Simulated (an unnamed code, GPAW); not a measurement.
# Ballistic transport through a Ga chain with an H atom on top of one atom, from relaxation to T(E), part 2 of 4

Wanted: T(E) of a Ga chain with an H atom on top of one atom at a relaxed geometry in two programs, beside the unrelaxed structure.

GPAW 26.7.0 and the unnamed code; unnamed-code plane waves; relaxation of the junction with the lead ends held (the session's first sound run).

So far. Step 2 (Relaxing the atoms): The relaxation lowered the energy of the cell by 0.913 eV.

## 3. Plane waves, PBE

Plane waves give the reference curve, free of the bias of atom-centred orbitals.

This step: unnamed-code plane waves; Landauer transmission by layers, zero bias (unnamed code).

File input.yaml:

```yaml
crystal:
  lattice:
    - [9.0, 0.0, 0.0]
    - [0.0, 9.0, 0.0]
    - [0.0, 0.0, 33.15]
  atoms:
    - { symbol: Ga, position: [0.5, 0.5, 0.0384615385] }
    - { symbol: Ga, position: [0.5, 0.5, 0.1153846154] }
    - { symbol: Ga, position: [0.5, 0.5, 0.1923076923] }
    - { symbol: Ga, position: [0.5, 0.5, 0.2692307692] }
    - { symbol: Ga, position: [0.4449747746, 0.4013597516, 0.3439929254] }
    - { symbol: Ga, position: [0.4808722861, 0.4980236859, 0.4229158852] }
    - { symbol: Ga, position: [0.5140696517, 0.4467909998, 0.5002509276] }
    - { symbol: H, position: [0.691829191, 0.4868998182, 0.4999528837] }
    - { symbol: Ga, position: [0.4806556933, 0.4976048301, 0.5776393837] }
    - { symbol: Ga, position: [0.4312429381, 0.4086120837, 0.6564212518] }
    - { symbol: Ga, position: [0.5, 0.5, 0.7307692308] }
    - { symbol: Ga, position: [0.5, 0.5, 0.8076923077] }
    - { symbol: Ga, position: [0.5, 0.5, 0.8846153846] }
    - { symbol: Ga, position: [0.5, 0.5, 0.9615384615] }
kpoints:
  mp_grid: { grid: [1, 1, 3] }
hamiltonian:
  xc: pbe
scf:
  occupations: { method: fermi_dirac, width: 0.1 }
output:
  transmission:
    leads: [[0, 1]]
    e_range: [-2, 2]
    de: 0.025
    kmesh: [1, 1]
    reduced_basis: true
  write_potential: true
  write_density: true
  volumetric_format: npy
```

On the command line:

```bash
> dft run input.yaml --threads 4 --pin off --max-ram 8192MiB --backend cpu --events-out ev --progress --plain --runs-dir out
```

Numbers of over 12 decimals in the logs are rounded to 6 here.

The log of the run:

```text
[...]
Crystal: 14 atoms, lattice volume = 2685.150 Å³
Basis set: ecut = 420 eV, 52379 PW (Γ)
Bands: 102, of which v1, the nominal top of the filled ones, is band 85 counted from 1 (84 counted from 0)
Symmetry: 1 space group operations
[...]
k-points: 2 of 3 (time reversal used)
[...]
SCF iter   1: F=—  HF=-49178.768669 eV  |F-HF|=—  |Δ(HF+E_count)|=         —  Δρ=1.44e-3  dr2=1.12e0  ethr=1.77e-3  ⟨swp⟩=6.0  Hψ=693  notcnv=0
[...]
SCF iter  11: F=-49178.741407 eV  HF=-49178.741407 eV  |F-HF|=5.12e-9  |Δ(HF+E_count)|=   3.06e-8  Δρ=4.67e-7  dr2=1.99e-8  ethr=5.88e-11  ⟨swp⟩=6.0  Hψ=511  notcnv=0
SCF 1 converged in 11 iterations: F = -49178.741407 eV  dr2 = 1.99e-8
[...]
transmission: 42 of 252 steps passed
transmission: 84 of 252 steps passed
[...]
transmission: 252 of 252 steps passed
WARN: The output density's exchange-correlation potential varies sharply where the density is thin. Do not read a vacuum level from v_tot or v_xc, or from such a field of the output density. On a cell that repeats whose density bears no net charge and no dipole along the vacuum's axis use v_es (v_loc + v_h of the components); under efield.dipole_correction with no amplitude use v_es + v_field, which holds any externa [...]
SCF converged after 11 iterations
Free energy (F): -49178.741407 eV
[...]
Internal energy: -49178.015646 eV  (E = F + TS)
E sigma→0 (E₀):  -49178.378526 eV
Entropy (-TS):   -0.725761 eV (-51.840 meV/atom)
Fermi energy:    -2.517100 eV
[...]
--- Band table (eV) ---
  k-point 0: bands = [... 81 lower, -2.7406, -2.7233, -2.6207, -2.5046, -2.5018, -2.3834, -2.3394, -2.1824, ... 13 higher]
  k-point 1: bands = [... 81 lower, -2.7404, -2.7150, -2.6537, -2.5751, -2.5134, -2.4260, -2.2260, -2.1479, ... 13 higher]
--- Transmission ---
  basis      : 717 plane waves across, 42 finite elements along
  points     : 1, standing for a mesh of 1 x 1
  filling    : by the input's occupations and mesh, since the crystals that have channels conduct as metals do. If one of these is a semiconductor, that mesh has misplaced its level
  energies   : 161 from -2.000000 to 2.000000 eV about the Fermi level, 0.025000 eV apart; the leads are filled to 0.000000 eV, and channels, transmission and decay are at 0.000000 eV
  crystal 0  : Ga1, at the sites [0, 1], period 2.5500 Å, over 20.40 Å; its Hamiltonian steps by up to 16.0 meV
    offset         : up to 0.0000 Å between an atom of the period and one for which it stands
    filled         : 28.5 meV over the level at which it is neutral
    channels       : 3.000000e0 a spin
    conductance    : 2.8696e14 S/m² at 300 K; may be off by some 0.0 % by where its bands' edges are placed, 0.0 % from the distance to neutral
  junction   : crystal 0 to crystal 0, 0.70 to 31.30 Å
    transmission   : 1.150274e0 a spin
    error estimate : 3.398119e-4 a spin from the reduction of the transverse basis, at the most 1.163342e-3 at -0.125000 eV
    conductance    : 1.0968e14 S/m² at 300 K (1.0968e14 on every other energy)
    error estimate : 0.0 % from the energy spacing and 0.0 % from band edges of the leads and from resonances (wavevectors taken as independent; lower de), 0.0 % from the reduction of the transverse basis, 2.9 % from the steps of its leads' Hamiltonians or their offsets (lay more layers), 2.8 % from the distance to neutral
    resistance     : 5.6328e-3 Ω µm² beyond half of each lead's own
```

It took 54 s on 4 threads of Intel Xeon 6975P-C (Granite Rapids), shared host; peak memory 2.7 GiB; 3 min of CPU time.

Numbers from this step:

| Property | Result |
| --- | --- |
| lead level | 0 eV from the Fermi level |
| transmission at the Fermi level (one spin) | 1.150 |
| open channels of the lead at the Fermi level (one spin) | 3 |
| step of the potential along the lead | 16 meV |
| offset of the lead | 0 Å |
| filling of the lead less its bulk value, in size | 28.5 meV |
| conductance | 1.147 G₀ |

One spin. Table of transmission, zone mean by energy, zero at the Fermi level:

```
energy (eV)  transmission, zone mean
     -2.000                  0.00662
     -1.800                   7.1e-4
     -1.600                   0.0928
     -1.400                    0.472
     -1.375                    0.548
     -1.200                    0.348
     -1.000                    0.285
     -0.800                    0.360
     -0.600                    0.795
     -0.525                    0.999
     -0.400                    0.499
     -0.200                    0.751
      0.000                     1.15
      0.200                     1.33
      0.400                     1.48
      0.600                     1.62
      0.800                     1.78
      1.000                     1.97
      1.200                     2.13
      1.400                     2.18
      1.600                     2.13
      1.800                     2.00
      2.000                     1.80
```

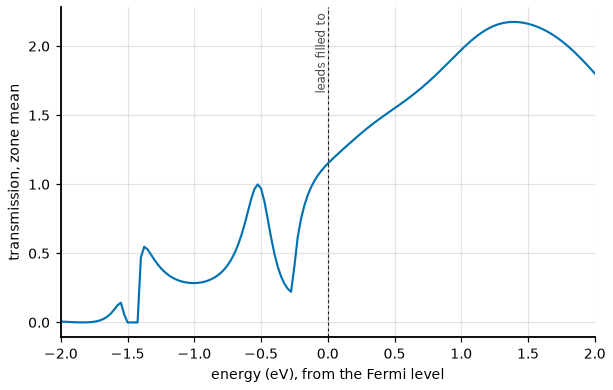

Transmission, zone mean, plotted against energy.

One spin. Table of open channels, zone mean by energy, zero at the Fermi level:

```
energy (eV)  open channels, zone mean
     -2.000                         1
     -1.800                         1
     -1.600                         1
     -1.400                         1
     -1.200                         1
     -1.000                         1
     -0.800                         1
     -0.600                         1
     -0.400                         1
     -0.200                         3
      0.000                         3
      0.200                         3
      0.400                         3
      0.600                         3
      0.800                         3
      1.000                         3
      1.200                         3
      1.400                         3
      1.600                         3
      1.800                         3
      2.000                         3
```

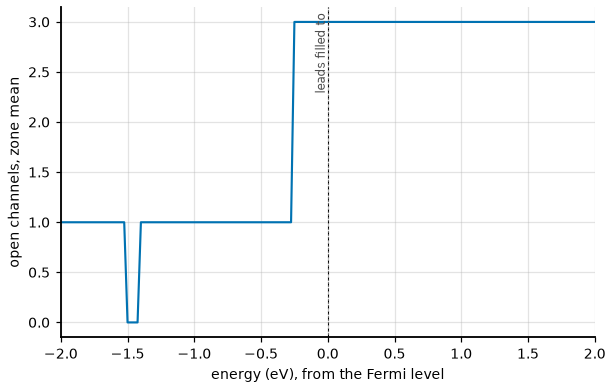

Open channels, zone mean, plotted against energy.

Crystal 0, spin -, k parallel (0, 0); distinct values, listed up to 1.5 1/Å. Table of Im kz of the slowest decaying states by energy, zero at the Fermi level:

```
energy (eV)  decay 1 (Å⁻¹)  decay 2 (Å⁻¹)  decay 3 (Å⁻¹)  decay 4 (Å⁻¹)
    -2.0000          0.645          0.645           1.14           1.27
    -1.7500          0.598          0.598           1.11           1.24
    -1.5000        0.00421          0.546          0.547           1.08
    -1.2500          0.489          0.490           1.05           1.19
    -1.0000          0.423          0.425           1.01           1.16
    -0.7500          0.345          0.346          0.981           1.13
    -0.5000          0.241          0.243          0.947           1.10
    -0.2500          0.911           1.07           1.18           1.18
     0.0000          0.873           1.04           1.15           1.15
     0.2500          0.834           1.01           1.13           1.13
     0.5000          0.793          0.973           1.10           1.10
     0.7500          0.750          0.938           1.07           1.07
     1.0000          0.704          0.902           1.04           1.04
     1.2500          0.655          0.865           1.01           1.01
     1.5000          0.602          0.826          0.972          0.975
     1.7500          0.544          0.785          0.937          0.942
     2.0000          0.479          0.741          0.901          0.907
```

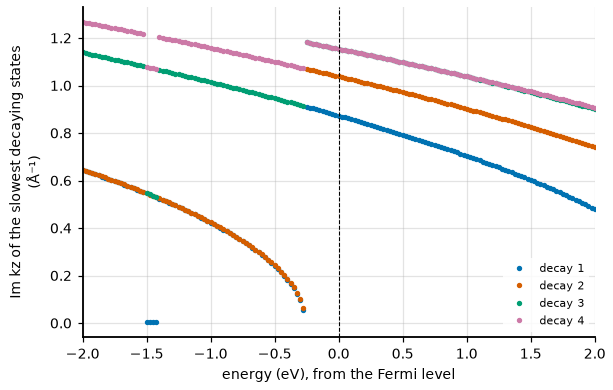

Im kz of the slowest decaying states against energy.

Crystal 0, spin -, k parallel (0, 0). Table of Re kz of states that move upwards by energy, zero at the Fermi level:

```
energy (eV)  channel 1 (Å⁻¹)  channel 2 (Å⁻¹)  channel 3 (Å⁻¹)
     -2.000             1.18                -                -
     -1.500                -                -                -
     -1.000            -1.19                -                -
     -0.500            -1.14                -                -
      0.000            -1.09            0.253            0.255
      0.500            -1.04            0.435            0.436
      1.000            -1.00            0.562            0.563
      1.500           -0.958            0.668            0.669
      2.000           -0.916            0.760            0.761
```

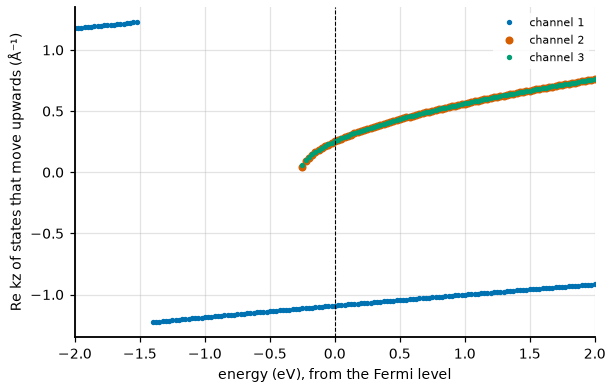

Re kz of states that move upwards against energy.

The electrostatic potential energy of an electron (with the applied field's), less the Fermi level, planar mean oscillates, so the rows of the table below give means over windows of 2.5 Å about each position, cut where the curve ends. Its maxima inside the range that stand out by 2 % of the span (Å: eV): 2.5: 3.62, 5.2: 3.61, 7.7: 3.56, 10.2: 3.45, 12.7: 3.42, 15.3: 3.62, 17.8: 3.62, 20.5: 3.43, 23.0: 3.45, 25.5: 3.56, 28.0: 3.61, 30.6: 3.62. Its minima: 1.3: 2.62, 3.8: 2.61, 6.3: 2.58, 9.0: 2.52, 11.3: 2.43, 14.0: 2.38, 16.6: 2.48, 19.2: 2.39, 21.8: 2.44, 24.2: 2.53, 26.8: 2.58, 29.3: 2.61, 31.8: 2.62.

Table of electrostatic potential energy of an electron (with the applied field's), less the Fermi level, planar mean by z; means over each step:

```
z (Å)  electrostatic potential energy of an electron (with the applied field's), less the Fermi level, planar mean (eV)
 1.25                                                                                                              3.09
 3.75                                                                                                              3.09
 6.25                                                                                                              3.06
 8.75                                                                                                              3.00
11.25                                                                                                              2.91
13.75                                                                                                              2.89
16.25                                                                                                              3.10
18.75                                                                                                              2.95
21.25                                                                                                              2.92
23.75                                                                                                              2.97
26.25                                                                                                              3.05
28.75                                                                                                              3.10
31.25                                                                                                              3.10
```

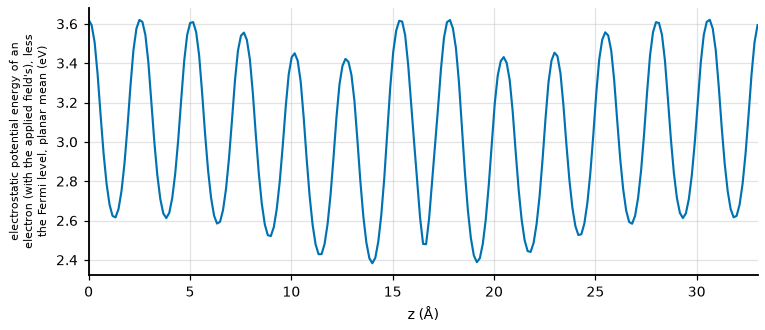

Electrostatic potential energy of an electron (with the applied field's), less the Fermi level, planar mean against z.

The valence density, planar mean oscillates, so the rows of the table below give means over windows of 2.5 Å about each position, cut where the curve ends. Its maxima inside the range that stand out by 2 % of the span (Å: e/Å³): 1.3: 0.211, 3.8: 0.216, 6.3: 0.213, 9.0: 0.209, 11.3: 0.209, 14.0: 0.214, 16.6: 0.222, 19.2: 0.215, 21.8: 0.212, 24.2: 0.209, 26.8: 0.213, 29.3: 0.216, 31.8: 0.211. Its minima: 2.5: 0.0137, 5.2: 0.0139, 7.7: 0.0137, 10.2: 0.0146, 12.7: 0.0127, 15.2: 0.0139, 18.0: 0.0138, 20.5: 0.0128, 23.0: 0.0148, 25.5: 0.0137, 28.0: 0.0139, 30.6: 0.0137.

Valence density, planar mean against z; means over each step:

```
z (Å)  valence density, planar mean (e/Å³)
 1.25                               0.0639
 3.75                               0.0639
 6.25                               0.0640
 8.75                               0.0641
11.25                               0.0640
13.75                               0.0631
16.25                               0.0695
18.75                               0.0633
21.25                               0.0634
23.75                               0.0645
26.25                               0.0638
28.75                               0.0637
31.25                               0.0636
```

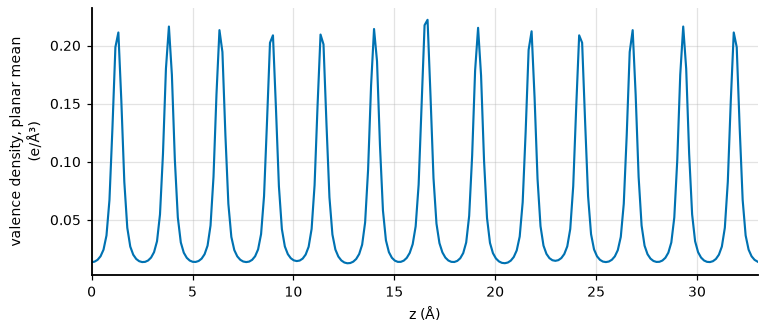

Valence density, planar mean, plotted against z.

T at the Fermi level is 1.15 of 3 open channels a spin.

[end of part 2 of 4]

[Logs are printed without paths, hosts, clocks, repeated set-up lines and the standing remarks that a program may print on its own settings, such as how far it seeks lower states.]

[Hosts, paths, dates, database ids (printed as entryN), source tags and the programs' standing remarks are cut or masked in the printed files.]
